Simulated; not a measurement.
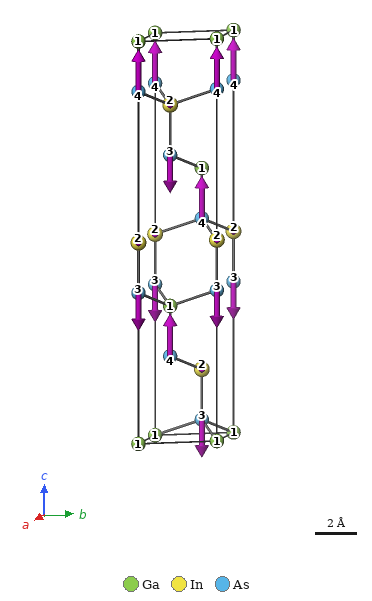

A relaxation of a crystal of InGaAs₂ (a generated structure, set up in R3m). The starting structure is drawn; purple arrows show the displacements (the part carried along by the change of the cell is left out), magnified 20 times.

Style: ball-and-stick. Shown: the conventional cell (3 times the calculation's cell), slightly off an axis. Lengths and directions refer to the drawn axes.

Computed with an electronic-structure code, DFT, PBE, plane waves, PAW.

The input:
```yaml
crystal:
  lattice:
    - [2.0211148116, 1.1668911805, 6.6009333333]
    - [-2.0211148116, 1.1668911805, 6.6009333333]
    - [0.0, -2.3337823611, 6.6009333333]
  atoms:
    - { symbol: Ga, position: [1.0, 0.0, 0.0] }
    - { symbol: In, position: [0.5, 0.5, 0.5] }
    - { symbol: As, position: [0.375, 0.375, 0.375] }
    - { symbol: As, position: [0.875, 0.875, 0.875] }
kpoints:
  mp_grid: { grid: [6, 6, 6] }
hamiltonian:
  xc: pbe
scf:
  occupations: { method: fermi_dirac, width: 0.02 }
relax:
  f_tol: 0.005
  cell: {}
```

Run as
```bash
dft run input.yaml --threads 2 --pin off --max-ram 2211MiB --backend cpu --events-out ev --progress --plain --runs-dir out
```

Describe the change and its energy.

Answer. Over 4 accepted moves (5 points after the start) the energy falls by 128 meV per atom. The largest force component goes from 1.5 to 0.0034 eV/Å. The pressure goes from 10.47 to 0.01 GPa. The SCF was repeated once at an unchanged geometry on a basis and grid sized afresh for the cell, which shifted the energy by 0.8 meV per atom at most. As4 moves most relative to the cell: 0.11 Å along +c. By element the largest moves are As 0.11 Å, In 0.01 Å. Ga stays in place. Cell: a = b 4.042 → 4.223 Å (+4.5 %), c 19.803 → 20.722 Å (+4.6 %). Volume +14.2 %. Some distances before and after: In2–As3 2.475 → 2.675 Å, In2–As4 2.475 → 2.627 Å, Ga1–As3 2.475 → 2.557 Å, Ga1–As4 2.475 → 2.484 Å. Bond angles that change, for instance: In2–As4–In2 109.5° → 107.0°, As4–In2–As4 109.5° → 107.0°, As3–In2–As4 109.5° → 111.9°. The space group stays R3m (No. 160).

Cost: the PBE relaxation behind this (4 atoms in its input) needed 29 s on 2 threads of Arm Neoverse V1, with a peak memory of 0.43 GiB. The host was shared, so the time is rough. The program was a development build.
